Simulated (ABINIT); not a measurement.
**Run report: CrN, geometry relaxation (part 1 of 4)**

- system: CrN (Pm-3m, 2 atoms in the cell)
- method: Kohn-Sham DFT of a periodic cell, LDA-Teter, DFT+U, JTH PAW LDA v2.0, spin-polarised (ABINIT 10.8.3)

The structure was built on a prototype by a generator; it need not be a known phase.

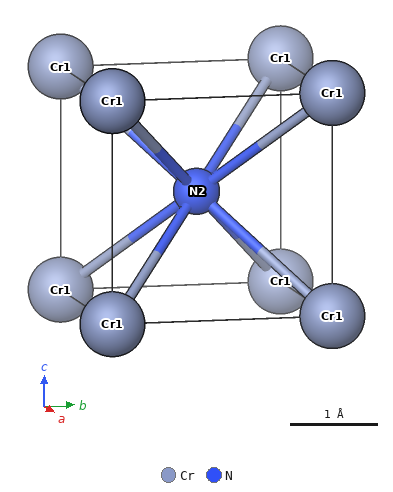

*The structure as given in the input (ball-and-stick view of the cell of the calculation, seen slightly off an axis; atoms are numbered from 1 in the order of the input). An atom can appear more than once, as a periodic image.*

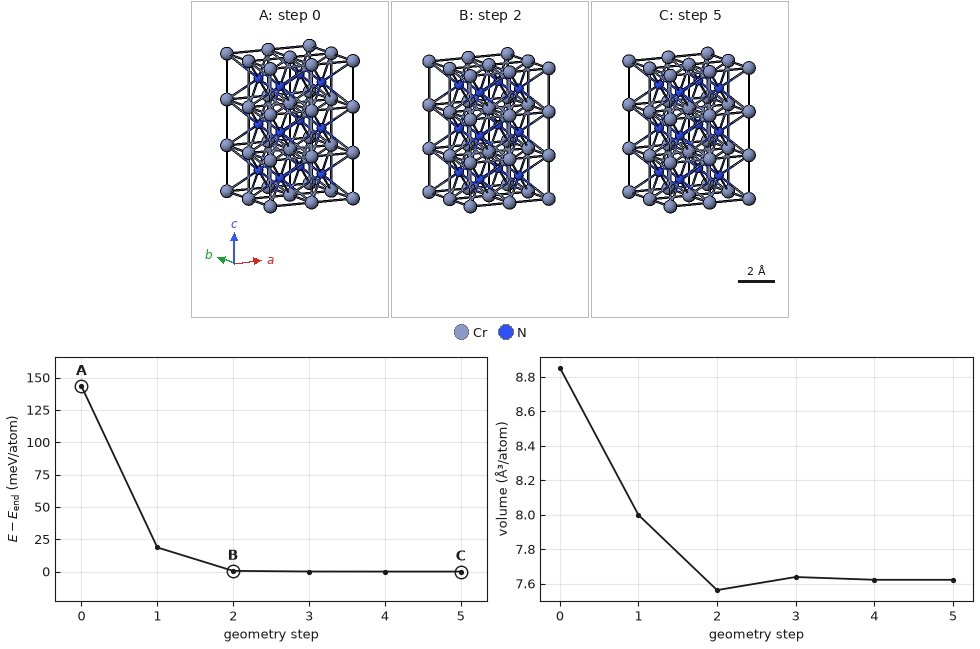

*Frames of the relaxation (ball-and-stick view of the cell of the calculation, repeated 2 × 2 × 3, seen at an oblique angle) above the curves, on which the letters mark them (steps are counted from 0).*

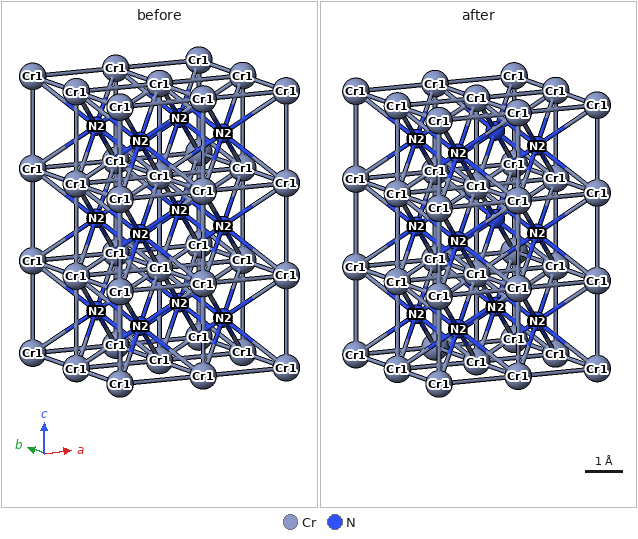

*Before (left) and after (right) the relaxation, at one scale (ball-and-stick view of the cell of the calculation, repeated 2 × 2 × 3, seen at an oblique angle).*

After 5 geometry steps the energy has fallen by 143 meV per atom. All forces vanish by symmetry, so only the cell relaxes. No atom moves by more than 0.005 Å relative to the cell. Cell: a = b = c 2.606 → 2.480 Å (−4.9 %). Volume −13.9 %. Among the contacts that change: Cr1–Cr1 2.606 → 2.480 Å, Cr1–N2 2.257 → 2.147 Å. The space group stays Pm-3m (No. 221). (Atoms are counted from 1 in the order of the input.)

The input that produced these results follows, with the program's output.

Input file:
```
# Pseudopotentials
pp_dirpath "./"
pseudos "Cr.LDA_PW-JTH.xml, N.LDA_PW-JTH.xml"

# Structure
acell 3*1.0
rprim
     4.9255290596     0.0000000000     0.0000000000
     0.0000000000     4.9255290596     0.0000000000
     0.0000000000     0.0000000000     4.9255290596
ntypat 2
znucl 24 7
natom 2
typat 1 2
chkprim 0
chksymtnons 0
tolsym 1.0e-6
xred
            0.0            0.0            0.0
            1/2            1/2            1/2

# Plane-wave basis
ecut 26.0
pawecutdg 48.0
ecutsm 0.5

# k points
kptopt 1
ngkpt 8 8 8
nshiftk 1
shiftk 0.0 0.0 0.0

# Exchange and correlation
ixc 1

# Bands and occupations
nband 15
occopt 3
tsmear 0.00183747

# Spin
nsppol 2
spinat
     0.0000000000     0.0000000000     3.0000000000
     0.0000000000     0.0000000000     0.0000000000

# DFT+U
usepawu 1
lpawu 2 -1
upawu 3.5 0.0 eV
jpawu 0.7 0.0 eV

# SCF cycle
nstep 80
tolvrs 1.0e-10

# Output
iomode 3
prteig 0
prtebands 0
prtwf 0
prtden 0

# Relaxation
ionmov 2
optcell 2
ntime 50
tolmxf 2.0e-5
dilatmx 1.08
```

Launch command:
```bash
abinit run.abi > log 2>&1
```

Output:
```
.Version 10.8.3 of ABINIT
 Symmetries : space group Pm -3 m (#221); Bravais cP (primitive cubic)
================================================================================
 Values of the parameters that define the memory need of the present run
     intxc =       0    ionmov =       2      iscf =      17    lmnmax =      18
     lnmax =       6     mgfft =      27  mpssoang =       3    mqgrid =    3001
     natom =       2  nloc_mem =       2    nspden =       2   nspinor =       1
    nsppol =       2      nsym =      48    n1xccc =       1    ntypat =       2
    occopt =       3   xclevel =       1
       mpw =         968          nfft =       19683          nkpt =          35
 PAW method is used; the additional fine FFT grid is defined by:
   mgfftf=        36    nfftf =     46656
================================================================================
================================================================================

--------------------------------------------------------------------------------
------------- Echo of variables that govern the present computation ------------
--------------------------------------------------------------------------------
 -outvars: echo values of preprocessed input variables --------
            acell      1.0000000000E+00  1.0000000000E+00  1.0000000000E+00 Bohr
              amu      5.19961000E+01  1.40067400E+01
          chkprim           0
      chksymtnons           0
          dilatmx      1.08000000E+00
             ecut      2.60000000E+01 Hartree
           ecutsm      5.00000000E-01 Hartree
           ionmov           2
            jpawu      2.57245255E-02  0.00000000E+00 Hartree
         kptrlatt        8    0    0      0    8    0      0    0    8
          kptrlen      3.94042325E+01
            lpawu           2      -1
            natom           2
            nband          15
            ngfft          27      27      27
          ngfftdg          36      36      36
             nkpt          35
           nspden           2
           nsppol           2
            nstep          80
             nsym          48
            ntime          50
           ntypat           2
           occopt           3
          optcell           2
        pawecutdg      4.80000000E+01 Hartree
           prtden           0
        prtebands           0
           prteig           0
            prtwf           0
            rprim      4.9255290596E+00  0.0000000000E+00  0.0000000000E+00
                       0.0000000000E+00  4.9255290596E+00  0.0000000000E+00
                       0.0000000000E+00  0.0000000000E+00  4.9255290596E+00
          spgroup         221
           spinat      0.0000000000E+00  0.0000000000E+00  3.0000000000E+00
                       0.0000000000E+00  0.0000000000E+00  0.0000000000E+00
           tolmxf      2.00000000E-05
           tolsym      1.00000000E-06
           tolvrs      1.00000000E-10
           tsmear      1.83747000E-03 Hartree
            typat      1  2
            upawu      1.28622628E-01  0.00000000E+00 Hartree
          usepawu           1
           useylm           1
           xangst      0.0000000000E+00  0.0000000000E+00  0.0000000000E+00
                       1.3032388641E+00  1.3032388641E+00  1.3032388641E+00
            xcart      0.0000000000E+00  0.0000000000E+00  0.0000000000E+00
                       2.4627645298E+00  2.4627645298E+00  2.4627645298E+00
             xred      0.0000000000E+00  0.0000000000E+00  0.0000000000E+00
                       5.0000000000E-01  5.0000000000E-01  5.0000000000E-01
            znucl       24.00000    7.00000

================================================================================

 chkinp: Checking input parameters for consistency.

================================================================================
== DATASET  1 ==================================================================

--- !DatasetInfo
iteration_state: {dtset: 1, }
dimensions: {natom: 2, nkpt: 35, mband: 15, nsppol: 2, nspinor: 1, nspden: 2, mpw: 968, }
cutoff_energies: {ecut:  26.0, pawecutdg:  48.0, }
electrons: {nelect:   1.90000000E+01, charge:   0.00000000E+00, occopt:   3.00000000E+00, tsmear:   1.83747000E-03, }
meta: {optdriver: 0, ionmov: 2, optcell: 2, iscf: 17, paral_kgb: 0, }
...

 Exchange-correlation functional for the present dataset will be:
  LDA: new Teter (4/93) with spin-polarized option - ixc=1
  S. Goedecker, M. Teter, J. Huetter, PRB 54, 1703 (1996)

 Real(R)+Recip(G) space primitive vectors, cartesian coordinates (Bohr,Bohr^-1):
 R(1)=  4.9255291  0.0000000  0.0000000  G(1)=  0.2030239  0.0000000  0.0000000
 R(2)=  0.0000000  4.9255291  0.0000000  G(2)=  0.0000000  0.2030239  0.0000000
 R(3)=  0.0000000  0.0000000  4.9255291  G(3)=  0.0000000  0.0000000  0.2030239
 Unit cell volume ucvol=  1.1949746E+02 bohr^3
 Angles (23,13,12)=  9.00000000E+01  9.00000000E+01  9.00000000E+01 degrees

 Coarse grid specifications (used for wave-functions):

 getcut: wavevector=  0.0000  0.0000  0.0000  ngfft=  27  27  27
         ecut(hartree)=     30.326   => boxcut(ratio)=   2.12934

 Fine grid specifications (used for densities):

 getcut: wavevector=  0.0000  0.0000  0.0000  ngfft=  36  36  36
         ecut(hartree)=     55.987   => boxcut(ratio)=   2.16990

--- Pseudopotential description ------------------------------------------------
- pspini: atom type   1  psp file is ./Cr.LDA_PW-JTH.xml
 Pseudopotential format is: paw10
 basis_size (lnmax)=  6 (lmn_size= 18), orbitals=   0   0   1   1   2   2
 Spheres core radius: rc_sph= 2.10817612
 Shapefunction is SIN type: shapef(r)=[sin(pi*r/rshp)/(pi*r/rshp)]**2
 Radius for shape functions =  1.80035846
 Compensation charge density is not taken into account in XC energy/potential

- pspini: atom type   2  psp file is ./N.LDA_PW-JTH.xml
 Pseudopotential format is: paw10
 basis_size (lnmax)=  4 (lmn_size=  8), orbitals=   0   0   1   1
 Spheres core radius: rc_sph= 1.20497474
 Shapefunction is SIN type: shapef(r)=[sin(pi*r/rshp)/(pi*r/rshp)]**2
 Radius for shape functions =  1.00243812
 Compensation charge density is not taken into account in XC energy/potential

   5.63494921E+02                                ecore*ucvol(ha*bohr**3)
--------------------------------------------------------------------------------

 ******************************************
 DFT+U Method used: FLL
 ******************************************

================================================================================

=== [ionmov= 2] Broyden-Fletcher-Goldfarb-Shanno method (forces)
================================================================================

--- Iteration: ( 1/50) Internal Cycle: (1/1)
--------------------------------------------------------------------------------

---SELF-CONSISTENT-FIELD CONVERGENCE--------------------------------------------

--- !BeginCycle
iteration_state: {dtset: 1, itime: 1, icycle: 1, }
solver: {iscf: 17, nstep: 80, nline: 4, wfoptalg: 10, }
tolerances: {tolvrs: 1.00E-10, }
...

     iter   Etot(hartree)      deltaE(h)  residm     nres2   difmagsph maxmagsph
 ETOT  1  -96.625942145112    -9.663E+01 5.060E+00 1.967E+02 1.550E+00 1.550E+00
 ETOT  2  -98.212029386137    -1.586E+00 9.175E-02 1.006E+03 1.949E-01 1.355E+00
 ETOT  3  -97.417109796165     7.949E-01 2.125E-01 1.727E+01 1.030E-01 1.458E+00
 ETOT  4  -97.431063676122    -1.395E-02 3.893E-02 2.610E+00 1.856E-01 1.643E+00
 ETOT  5  -97.435484196456    -4.421E-03 7.991E-03 2.653E+00 5.195E-02 1.591E+00
 ETOT  6  -97.435853985072    -3.698E-04 1.818E-03 1.389E-01 6.888E-02 1.660E+00
 ETOT  7  -97.435920093030    -6.611E-05 1.352E-03 1.515E-01 3.072E-02 1.691E+00
 ETOT  8  -97.436052920028    -1.328E-04 6.962E-04 5.067E-02 1.859E-02 1.710E+00
 ETOT  9  -97.436086704678    -3.378E-05 3.734E-04 1.895E-02 1.203E-02 1.722E+00
 ETOT 10  -97.436086911002    -2.063E-07 1.840E-04 2.605E-03 3.041E-03 1.719E+00
 ETOT 11  -97.436088067864    -1.157E-06 1.298E-04 6.838E-04 2.723E-03 1.722E+00
 ETOT 12  -97.436088025264     4.260E-08 5.641E-05 9.943E-05 1.764E-03 1.723E+00
 ETOT 13  -97.436088099060    -7.380E-08 1.943E-04 1.013E-05 1.577E-04 1.723E+00
 ETOT 14  -97.436088113412    -1.435E-08 8.038E-05 1.596E-06 2.389E-04 1.723E+00
 ETOT 15  -97.436088120396    -6.984E-09 2.631E-04 2.973E-07 1.103E-04 1.723E+00
 ETOT 16  -97.436088120814    -4.184E-10 8.999E-05 1.823E-07 1.584E-05 1.723E+00
 ETOT 17  -97.436088120862    -4.825E-11 2.858E-04 5.633E-09 9.189E-06 1.723E+00
 ETOT 18  -97.436088120872    -9.507E-12 8.713E-05 3.625E-10 3.570E-06 1.723E+00
 ETOT 19  -97.436088120873    -1.080E-12 2.558E-04 2.026E-10 1.513E-06 1.723E+00
 ETOT 20  -97.436088120872     7.248E-13 6.925E-05 2.524E-11 4.947E-07 1.723E+00

 At SCF step   20       nres2   =  2.52E-11 < tolvrs=  1.00E-10 =>converged.

 Cartesian components of stress tensor (hartree/bohr^3)
  sigma(1 1)=  1.10964476E-03  sigma(3 2)=  0.00000000E+00
  sigma(2 2)=  1.10964476E-03  sigma(3 1)=  0.00000000E+00
  sigma(3 3)=  1.10964476E-03  sigma(2 1)=  0.00000000E+00

--- !ResultsGS
iteration_state: {dtset: 1, itime: 1, icycle: 1, }
comment   : Summary of ground state results
lattice_vectors:
- [  4.9255291,   0.0000000,   0.0000000, ]
- [  0.0000000,   4.9255291,   0.0000000, ]
- [  0.0000000,   0.0000000,   4.9255291, ]
lattice_lengths: [   4.92553,    4.92553,    4.92553, ]
lattice_angles: [ 90.000,  90.000,  90.000, ] # degrees, (23, 13, 12)
lattice_volume:   1.1949746E+02
convergence: {deltae:  7.248E-13, res2:  2.524E-11, residm:  6.925E-05, diffor: null, }
etotal    :  -9.74360881E+01
entropy   :   0.00000000E+00
fermie    :   3.80607186E-01
cartesian_stress_tensor: # hartree/bohr^3
- [  1.10964476E-03,   0.00000000E+00,   0.00000000E+00, ]
- [  0.00000000E+00,   1.10964476E-03,   0.00000000E+00, ]
- [  0.00000000E+00,   0.00000000E+00,   1.10964476E-03, ]
pressure_GPa:  -3.2647E+01
xred      :
- [  0.0000E+00,   0.0000E+00,   0.0000E+00, Cr]
- [  5.0000E-01,   5.0000E-01,   5.0000E-01,  N]
cartesian_forces: # hartree/bohr
- [ -0.00000000E+00,  -0.00000000E+00,  -0.00000000E+00, ]
- [ -0.00000000E+00,  -0.00000000E+00,  -0.00000000E+00, ]
force_length_stats: {min:   0.00000000E+00, max:   0.00000000E+00, mean:   0.00000000E+00, }
...

 Integrated electronic and magnetization densities in atomic spheres:
 ------------------------------------------------------------------------------------------------------------
 Radius=ratsph(iatom), smearing ratsm=  0.0000. Diff(up-dn)=approximate z local magnetic moment.
    Atom    Radius    up_density   dn_density  Total(up+dn)  Diff(up-dn)
    1 Cr   2.10818     6.907461     5.184404     12.091865     1.723058
    2  N   1.20497     1.116237     1.381323      2.497560    -0.265086
 ------------------------------------------------------------------------------------------------------------
  Sum:                 8.023698     6.565727     14.589425     1.457972
 Total magnetization (from the atomic spheres):                1.457972
 Total magnetization (exact up - dn):                          1.419571

 ---------- DFT+U DATA ---------------------------------------------------

 ====== For Atom     1, occupations for correlated orbitals. lpawu =   2

 Atom   1. Occ. for lpawu and for spin  1 =   2.71737
 Atom   1. Occ. for lpawu and for spin  2 =   1.01523
 => On atom   1,  local Mag. for lpawu is       -1.702138

 == Occupation matrix for correlated orbitals:

 Occupation matrix for spin  1
     0.57149    0.00000    0.00000    0.00000    0.00000
     0.00000    0.57149    0.00000    0.00000    0.00000
     0.00000    0.00000    0.50145    0.00000    0.00000
     0.00000    0.00000    0.00000    0.57149    0.00000
     0.00000    0.00000    0.00000    0.00000    0.50145

 Occupation matrix for spin  2
     0.11659    0.00000    0.00000    0.00000    0.00000
     0.00000    0.11659    0.00000    0.00000    0.00000
     0.00000    0.00000    0.33273    0.00000    0.00000
     0.00000    0.00000    0.00000    0.11659    0.00000
     0.00000    0.00000    0.00000    0.00000    0.33273

---OUTPUT-----------------------------------------------------------------------

 Cartesian coordinates (xcart) [bohr]
  0.00000000000000E+00  0.00000000000000E+00  0.00000000000000E+00
  2.46276452980000E+00  2.46276452980000E+00  2.46276452980000E+00
 Reduced coordinates (xred)
  0.00000000000000E+00  0.00000000000000E+00  0.00000000000000E+00
  5.00000000000000E-01  5.00000000000000E-01  5.00000000000000E-01
 Cartesian forces (fcart) [Ha/bohr]; max,rms= 0.00000E+00 0.00000E+00 (free atoms)
 -0.00000000000000E+00 -0.00000000000000E+00 -0.00000000000000E+00
 -0.00000000000000E+00 -0.00000000000000E+00 -0.00000000000000E+00
 Gradient of E wrt nuclear positions in reduced coordinates (gred)
  0.00000000000000E+00  0.00000000000000E+00  0.00000000000000E+00
  0.00000000000000E+00  0.00000000000000E+00  0.00000000000000E+00
 Scale of Primitive Cell (acell) [bohr]
  1.00000000000000E+00  1.00000000000000E+00  1.00000000000000E+00
 Real space primitive translations (rprimd) [bohr]
  4.92552905960000E+00  0.00000000000000E+00  0.00000000000000E+00
  0.00000000000000E+00  4.92552905960000E+00  0.00000000000000E+00
  0.00000000000000E+00  0.00000000000000E+00  4.92552905960000E+00
 Unitary Cell Volume (ucvol) [Bohr^3]=  1.19497455274511E+02
 Angles (23,13,12)= [degrees]
  9.00000000000000E+01  9.00000000000000E+01  9.00000000000000E+01
 Lengths [Bohr]
  4.92552905960000E+00  4.92552905960000E+00  4.92552905960000E+00
 Stress tensor in cartesian coordinates (strten) [Ha/bohr^3]
  1.10964476480013E-03  0.00000000000000E+00  0.00000000000000E+00
  0.00000000000000E+00  1.10964476480011E-03  0.00000000000000E+00
  0.00000000000000E+00  0.00000000000000E+00  1.10964476480008E-03
 Total energy (etotal) [Ha]= -9.74360881208722E+01

--- Iteration: ( 2/50) Internal Cycle: (1/1)
--------------------------------------------------------------------------------

---SELF-CONSISTENT-FIELD CONVERGENCE--------------------------------------------

--- !BeginCycle
iteration_state: {dtset: 1, itime: 2, icycle: 1, }
solver: {iscf: 17, nstep: 80, nline: 4, wfoptalg: 10, }
tolerances: {tolvrs: 1.00E-10, }
...
```

The LDA-Teter+U cell relaxation behind this (2 atoms in its input) needed 2 min of wall time on one thread of AMD EPYC 9R45 (Zen 5). The host was shared with other jobs, which can slow a run.
